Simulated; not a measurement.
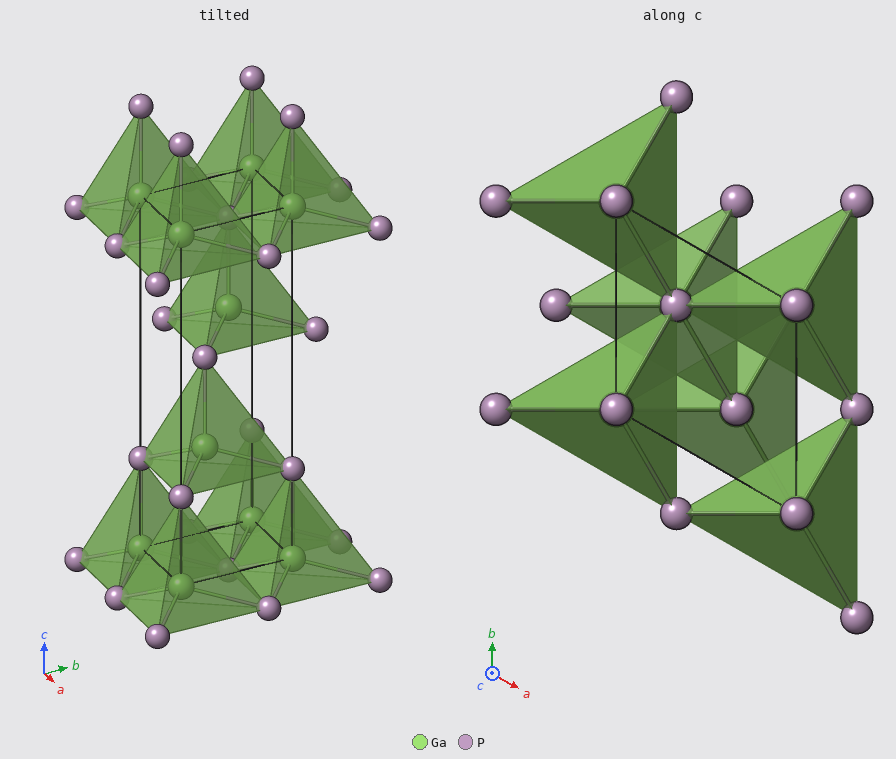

An orthographic polyhedral view of the structure, slightly off an axis and along the c axis. The conventional unit cell is drawn as a box. Some neighbours outside the box are added.

GaP, space group R3m (No. 160), a = 4.008 Å, b = 4.008 Å, c = 9.296 Å, α = 90.00°, β = 90.00°, γ = 120.00°. The initial geometry was a structure type filled with these elements by a generator (whether the compound takes this form wasn't checked). The cell was then strained or its atoms displaced on purpose. It was run through an electronic-structure code as a DFT input.

This one geometry was computed with an electronic-structure code (DFT, plane waves, PAW) at four levels of theory: r2SCAN with spin-orbit coupling, HSE06, r2SCAN and PBE. It was relaxed with r2SCAN and then strained.

Q: Which level gives the highest pressure at this volume, and what does that say about its equilibrium volume?

A: Highest: PBE (-2.2 GPa), which points to the largest equilibrium volume. Lowest, with the smallest volume: r2SCAN with spin-orbit coupling (-4.7 GPa), HSE06 (-4.2 GPa) and r2SCAN (-4.7 GPa). Levels within 0.5 GPa of each other can't be told apart.

Q: How does the band gap change with the level of theory?

A: PBE: a gap of 0.81 eV, indirect; r2SCAN with spin-orbit coupling: a gap of 1.11 eV, indirect; r2SCAN: a gap of 1.11 eV, indirect; HSE06: a gap of 1.57 eV, indirect.

Q: Collect the results in a table.

A:
| level | cutoff (eV) | k-mesh of the run's cell | gap (eV) | pressure (GPa) |
| --- | --- | --- | --- | --- |
| r2SCAN with spin-orbit coupling | 500 | 8×8×8 | 1.11 | -4.7 |
| HSE06 | 420 | 6×6×6 | 1.57 | -4.2 |
| r2SCAN | 500 | 8×8×8 | 1.11 | -4.7 |
| PBE | 420 | 8×8×8 | 0.81 | -2.2 |

Gaps are taken on the k-mesh, the band path or extra points of each run.

Run times: 4 timed runs behind this (inputs of 2 atoms) took 1.6 to 28 s of wall time each, on 2 threads of AMD EPYC 7R13 (Zen 3), plus one NVIDIA H100 GPU for 2 of the runs. Among them: PBE single point, 1.6 s on 2 threads; r2SCAN single point, 3.5 s on 2 threads; HSE06 single point, 28 s on one NVIDIA H100 GPU, with 2 threads. This isn't a like-for-like benchmark. The hosts were shared, so the times are rough. The program was a development build.
